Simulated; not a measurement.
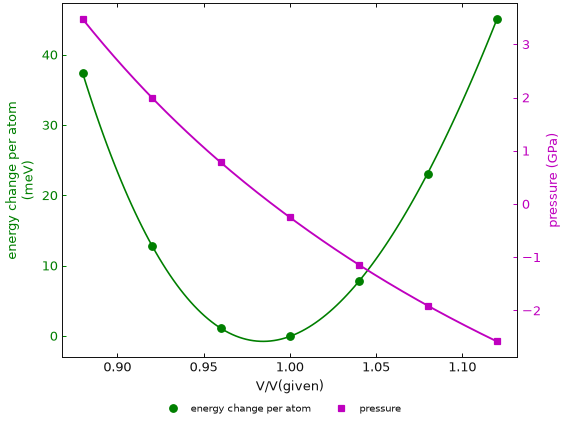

The plot gives the computed energy change per atom and pressure against V/V(given) for La, space group Fm-3m (No. 225).

The given structure:
```
CELL_PARAMETERS angstrom
0.00000 2.65238 2.65238
2.65238 0.00000 2.65238
2.65238 2.65238 0.00000
ATOMIC_POSITIONS crystal
La 0.00000 0.00000 0.00000
```

Calculation: plane-wave DFT, scalar-relativistic PAW made under PBE with cores redone for the functional, no dispersion; the given relaxed cell is scaled uniformly, energy at zero smearing counts from the unscaled cell, pressure at the given Fermi-Dirac smearing is positive in compression. Level: PBE, no spin polarisation.

- wave cutoff: 420 eV
- smearing width: 0.1 eV
- k mesh: 12×12×12

V(given) is 37.32 Å³/atom; the printed pressures vanish at a volume slightly off the minimum of the energy fit, as a finite basis (Pulay stress) and smearing make them.

Give the fitted equation-of-state parameters.

A third-order Birch–Murnaghan fit gives V0 = 36.74 Å³/atom, B0 = 25.3 GPa and B′ = 3.2.

What does the pressure do across the range?

It falls from 3.47 GPa at V/V(given) 0.88 to −2.58 GPa at 1.12, and changes sign near 0.99.

Cost: 7 timed runs behind this (PBE equation of state) needed 1.9 to 3.3 s of wall time each (median 2.9 s), on one thread of Intel Xeon Platinum 8259CL (Skylake/Cascade Lake). Launch command: `dft run input.yaml --threads 1 --pin off --max-ram 3584MiB --backend cpu --events-out ev --progress --plain --runs-dir out`. The hosts were shared with other jobs. The program was a development build.
